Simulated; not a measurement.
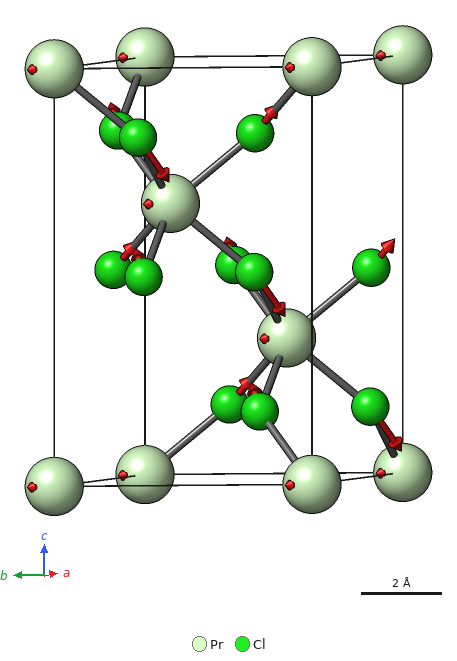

Normal modes of solid PrCl$_{3}$ (a generated structure), space group R32 (No. 155), at the zone centre. The optical levels lie at 76, 91 (×2), 127, 144 (×2), 202, 223 (×2) cm⁻¹. One mode is drawn. Displacements are drawn as red arrows; their common scale and sign are arbitrary. The picture is a ball-and-stick view of the conventional cell (3 times the calculation's cell), seen from a free direction. Lengths and directions refer to the drawn axes.

Computed with an electronic-structure code, DFT PBE, scalar-relativistic, plane waves, PAW; 4f electrons in the core of a trivalent norm-conserving potential. Set-up: plane-wave cutoff 660 eV; k-point mesh 6 × 6 × 6; occupations fixed; no spin polarisation.

Frequencies are those without the non-analytic (LO–TO) term.

Which of these frequencies is the drawn mode's?

The level at 223 cm⁻¹. This is the E mode (doubly degenerate; one member of the set is drawn), the highest optical level, infrared- and Raman-active by symmetry. Of the bonds it mainly stretches Cl–Pr, some lengthening while others shorten; the kinetic energy is shared as Cl 88 %, Pr 12 %. Its infrared intensity is 9.7 (D/Å)²/amu for the set.

Time and hardware: the PBE phonon run behind this took 21 min of wall time on one thread of Intel Xeon at 2.5 GHz (Skylake/Cascade Lake), with a peak memory of 2.2 GiB. Command: `dft run input.yaml --threads 1 --pin off --max-ram 2560MiB --backend cpu --events-out ev --progress --plain --runs-dir out`. The host was shared, and the program was a development build.
